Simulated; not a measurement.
**Sb: 5 runs along one coordinate**

System: Sb (Fd-3m, 2 atoms in the cell).
Method: DFT, revPBE, plane waves (420 eV) with PAW, scalar-relativistic, no spin polarisation.

The 5 runs differ only in the geometry, by an even scaling of the cell at fixed fractional positions.

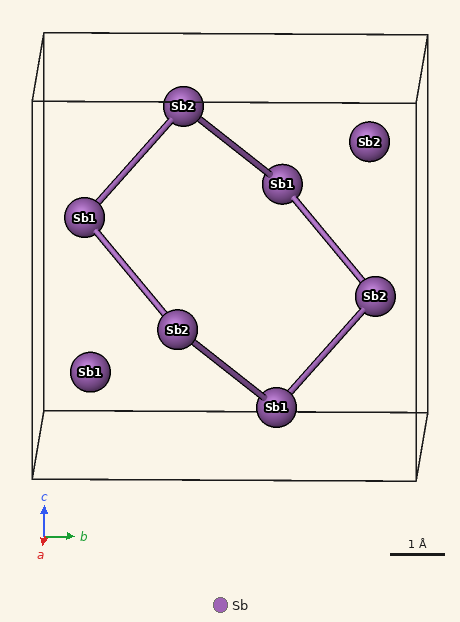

Figure 1. The structure of run 3 (ball-and-stick view of the cell 4 times as large as that of the calculation, set on its symmetry axes, seen at an oblique angle; atoms are numbered from 1 in the order of the input).

**Input of run 3**
```yaml
crystal:
  lattice:
    - [0.0, 3.573458142, 3.573458142]
    - [3.573458142, 0.0, 3.573458142]
    - [3.573458142, 3.573458142, 0.0]
  atoms:
    - { symbol: Sb, position: [0.125, 0.125, 0.125] }
    - { symbol: Sb, position: [0.875, 0.875, 0.875] }
hamiltonian:
  xc: revpbe
  pseudopotentials:
    kind: paw
    paw:
      Sb: "pseudopotentials/Sb.paw"
basis:
  ecutwfc: 420
  fft_grid_basis: typed
kpoints:
  mp_grid: { grid: [9, 9, 9], shift: [0, 0, 0] }
magnetization:
  spin_polarized: false
scf:
  occupations: { method: fermi_dirac, width: 0.1 }
  lower_state_search: "off"
output:
  stress: true
```

Run 2 differs from it as follows:
```diff
-    - [0.0, 3.573458142, 3.573458142]
-    - [3.573458142, 0.0, 3.573458142]
-    - [3.573458142, 3.573458142, 0.0]
+    - [0.0, 3.5270443412, 3.5270443412]
+    - [3.5270443412, 0.0, 3.5270443412]
+    - [3.5270443412, 3.5270443412, 0.0]
```

**Results, with one run withheld**

```csv
run,volume per atom (Å³),"free energy per atom, from the lowest run given (meV)",pressure (GPa)
1,42.122,0.48,1.27
2,43.877,?,?
3,45.632,0.00,−1.07
4,47.387,16.56,−1.93
5,49.142,41.65,−2.63
```

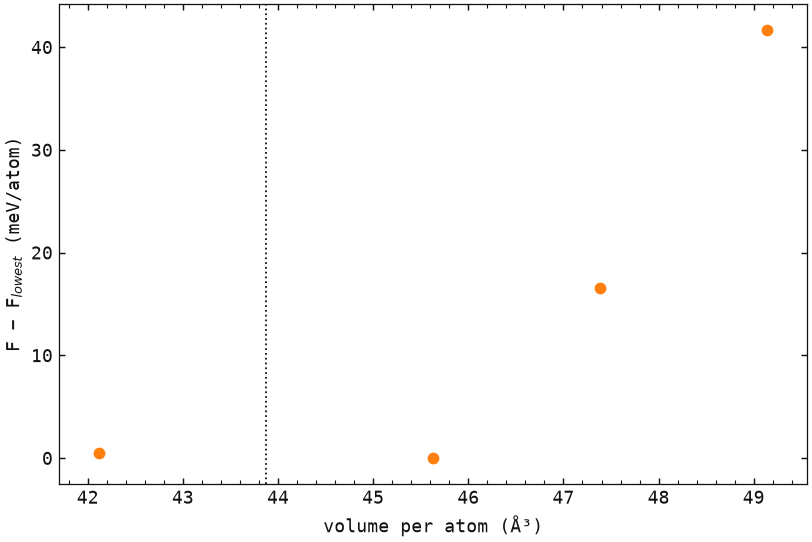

Figure 2. Free energy per atom of the runs given; the dotted line marks run 2.

Estimate the energy of run 2 from the others.

A quadratic polynomial in V^(−2/3) (the Birch–Murnaghan form), fitted to the 4 runs given, misses them by at most 0.01 meV per atom. With x = V^(−2/3) − 0.07795 Å⁻², it reads F = 2.2815 − 6814.8 x + 1.3815e+06 x² (meV per atom). At run 2 it gives −6.12 meV per atom, and the run itself gives −6.13. The slope of the fit gives a pressure −dF/dV of −0.02 GPa there, and the run prints −0.02 GPa. The fit has its minimum at 43.851 Å³ per atom, where V d²F/dV² gives 29 GPa: the bulk modulus at this level, since symmetry fixes the shape and the positions.

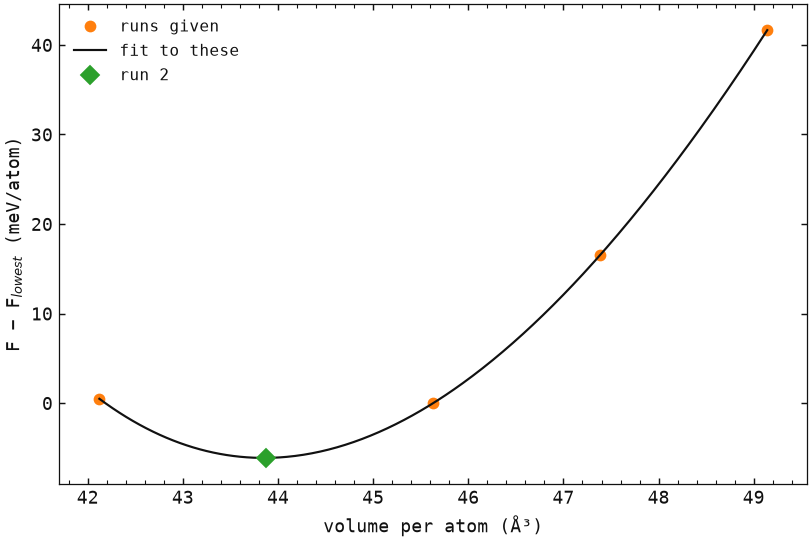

Figure 3. The fit and the withheld run.

**Output, shortened to warnings, some set-up lines, iterations and results (run 2)**
```
Basis set: ecut = 420 eV, 1687 PW (Γ)
Symmetry: 48 space group operations
k-points: 35 of 729
Initial density: superposition of atomic densities (neutral atoms: chi_scale 0, normalization atom), corrected by the library's trained network
[...]
SCF iter   1: F=—  HF=-12980.837931 eV  |F-HF|=—  |Δ(HF+E_count)|=         —  Δρ=1.83e-3  dr2=3.19e-3  ethr=1.77e-3  ⟨swp⟩=6.1  Hψ=3422  notcnv=0
SCF iter   2: F=—  HF=-12980.837646 eV  |F-HF|=—  |Δ(HF+E_count)|=   2.85e-4  Δρ=1.20e-3  dr2=7.96e-4  ethr=1.06e-5  ⟨swp⟩=2.0  Hψ=1603  notcnv=0
SCF iter   3: F=—  HF=-12980.837305 eV  |F-HF|=—  |Δ(HF+E_count)|=   3.41e-4  Δρ=2.29e-4  dr2=1.33e-4  ethr=2.65e-6  ⟨swp⟩=2.0  Hψ=1197  notcnv=0
SCF iter   4: F=—  HF=-12980.837340 eV  |F-HF|=—  |Δ(HF+E_count)|=   3.46e-5  Δρ=1.01e-4  dr2=1.30e-5  ethr=4.43e-7  ⟨swp⟩=2.0  Hψ=847  notcnv=0
SCF iter   5: F=—  HF=-12980.837340 eV  |F-HF|=—  |Δ(HF+E_count)|=   6.18e-7  Δρ=2.00e-5  dr2=3.84e-7  ethr=4.33e-8  ⟨swp⟩=3.0  Hψ=1280  notcnv=0
SCF iter   6: F=-12980.837341 eV  HF=-12980.837341 eV  |F-HF|=7.51e-9  |Δ(HF+E_count)|=   1.01e-7  Δρ=1.19e-6  dr2=1.55e-9  ethr=3.33e-10  ⟨swp⟩=5.1  Hψ=2595  notcnv=0
SCF 1 converged in 6 iterations: F = -12980.837341 eV  dr2 = 1.55e-9
SCF converged after 6 iterations
Free energy (F): -12980.837341 eV
Harris-Foulkes:  -12980.837341 eV  (|F-HF|=7.51e-9)
Internal energy: -12980.791019 eV  (E = F + TS)
E sigma→0 (E₀):  -12980.814180 eV
Entropy (-TS):   -0.046322 eV (-23.161 meV/atom)
Fermi energy:    5.659873 eV
--- Per-component energies (eV) ---
  E_band       = -462.065985
  E_kinetic    = 410.721160
  E_local      = -3985.326062  (includes V_loc(G=0)·N_el)
  E_nonlocal   = 722.120010
  E_hartree    = 1782.739448
  E_xc         = -275.417452
  E_vxc        = -189.594421  (∫ρ·V_xc dr)
  E_paw        = -9161.475290  (= ΣΔE_a)
  E_vpaw       = -985.464972  (= ΣTr[D̂ρ^β])
  E_aug_tail   = -0.000003  (compensation charges beyond the density's cutoff)
  E_ewald      = -2474.139008
  E_core_change = -0.013823  (= ΣΔE_core)
  E_smearing   = -0.046322  (= −TS)
  E_closure    = 0.000000  (closes the sum)
  Σ components = -12980.837341   (vs F -12980.837341, Δ=0.00e0)
--- Stress (GPa, compression-positive) ---
       -0.016665       0.000000       0.000000
        0.000000      -0.016665      -0.000000
        0.000000       0.000000      -0.016665
  P = ⅓ Tr σ = -0.0167 GPa (-0.167 kbar)
```

Timing: 5 timed runs behind this (revPBE equation of state; inputs of 2 atoms) needed 0.82 to 0.88 s of wall time each (median 0.85 s), on 2 threads (processor not recorded). The program was a development build.
